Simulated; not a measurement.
## Electronic structure of GaO3 in real space

The calculation's input:

```
crystal:
  lattice:
    - [3.3437797025, 0.0, 0.0]
    - [0.0, 3.3437797025, 0.0]
    - [0.0, 0.0, 3.3437797025]
  atoms:
    - { symbol: Ga, position: [0.0, 0.0, 0.0] }
    - { symbol: O, position: [0.0, 0.5, 0.5], spin: 1.15 }
    - { symbol: O, position: [0.5, 0.0, 0.5], spin: 1.15 }
    - { symbol: O, position: [0.5, 0.5, 0.0], spin: 1.15 }
basis:
  ecutwfc: 420
kpoints:
  mp_grid: { grid: [14, 14, 14] }
hamiltonian:
  xc: pbe
scf:
  occupations: { method: gaussian, width: 0.1 }
output:
  forces: true
  stress: true
  eigenvalues: true
  populations: true
  write_density: true
  write_potential: true
  elf: true
  volumetric_format: npy
magnetization:
  spin_polarized: true
relax:
  adjacent_minimum: "off"
  f_tol: 0.01
  max_steps: 80
  cell: { stress_tol: 0.05 }
```

Launched as:

```sh
dft run input.yaml --threads 1 --pin off --max-ram 2560MiB --backend cpu --events-out ev --progress --plain --runs-dir out
```

Below, planes, directions and counts refer to the conventional cell (a = 3.34 Å, b = 3.34 Å, c = 3.34 Å, α = 90.00°, β = 90.00°, γ = 90.00°).

Space group Pm-3m; a structure generated by program, which may or may not match a known phase; spin-polarised.

Theory: DFT PBE, scalar-relativistic, plane waves, PAW.

Core electrons are frozen (PAW), and the valence fields are smoothed inside the atomic spheres.

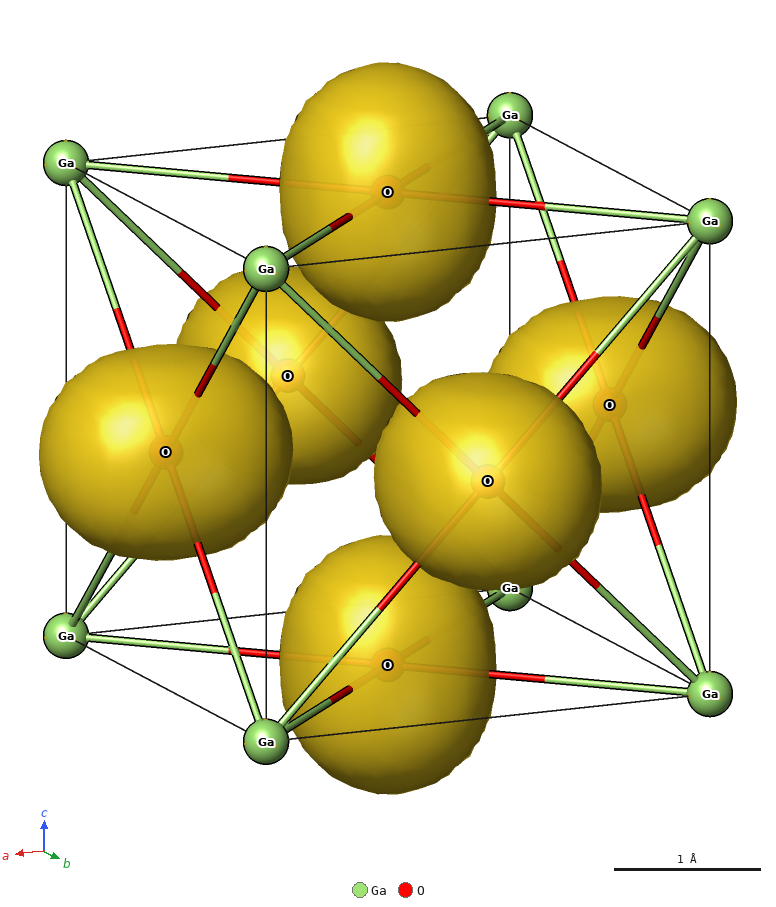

Figure 1. Isosurface of the spin density at +0.1 e/Å³ (yellow), seen at an oblique angle. Sticks mark near contacts.

### Describe the spin distribution.

The largest spin moments sit on O: +1.0 μB (×3) in one cell of 4 atoms, with smaller moments on other sites: Ga (up to −0.07 μB): parallel main moments (a ferromagnetic arrangement) in this solution. The cell of the calculation (4 atoms) carries 3.1 μB of net spin moment.

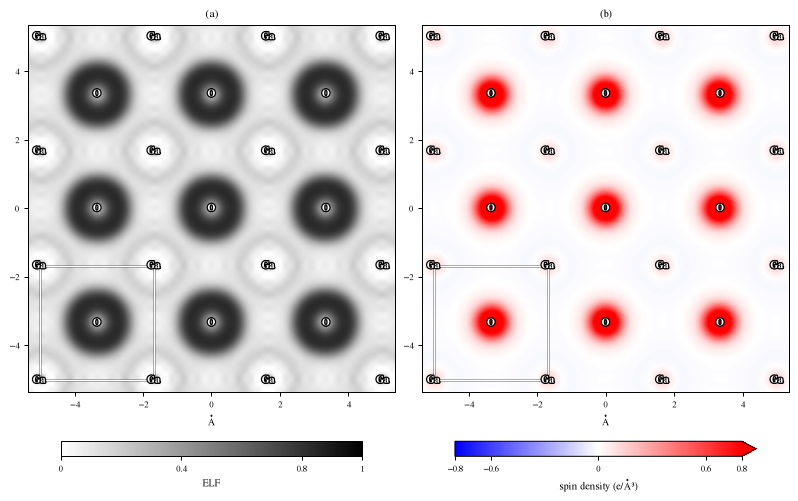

Figure 2. (a) ELF; (b) magnetisation density (up minus down) on the (001) plane of the conventional cell.

### Read the bonding off the picture.

- Atoms in the plane: Ga and O.
- Ga–O (2.36 Å): the ELF is about 0.20 at the midpoint; no localised pair shows between them.

### Does the calculation give a band gap?

It is metallic or semimetallic at this level of theory: no gap opens.

Cost: the PBE cell relaxation behind this (4 atoms in its input) took 52 s of wall time on one thread of Intel Xeon at 2.5 GHz (Skylake/Cascade Lake), with a peak memory of 0.46 GiB. The host was shared with other jobs. The program was a development build.
